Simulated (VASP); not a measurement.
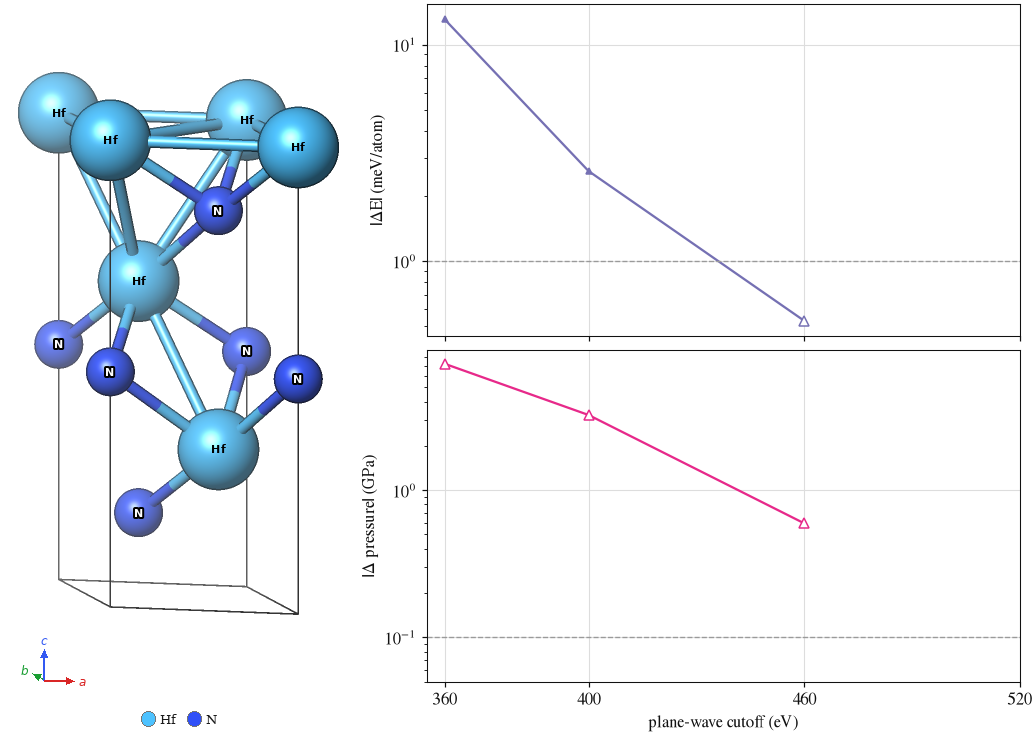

Beside the plot: the structure in its conventional cell.

Scan of the plane-wave cutoff (density cutoff scaled with it).
System: HfN (R3m, 2 atoms in the cell).
Method: HSE06, plane waves, standard recommended PAW potentials (VASP); 4×4×4 k-mesh, Fermi–Dirac smearing of 0.1 eV.
ΔE is the free energy less its value at the largest setting, 520 eV.
Dashed lines or grey bands mark the tolerance: 1 meV/atom and 0.1 GPa.
On logarithmic panels, open markers lie below the reference value and filled ones above.
The atoms sit off their equilibrium sites.

What is enough for the free energy to 1 meV/atom?

Answer. The free energy is within 1 meV/atom of the largest setting's value from 460 eV on. It is off by 13 meV/atom at 360 eV and 2.6 meV/atom at 400 eV.

How does the pressure behave (tolerance 0.1 GPa)?

Answer. The pressure at the last setting but one, 460 eV, is still more than 0.1 GPa from the largest setting's value, so the scan doesn't show it converged. It is off by 7.2 GPa at 360 eV, 3.2 GPa at 400 eV and 0.6 GPa at 460 eV (always below it).

Time and hardware: 4 timed runs behind this (inputs of 2 atoms) needed 42 s to 2 min of wall time each, on one MPI rank (processor not recorded). Launch command: `vasp_std`. The hosts were shared with other jobs.
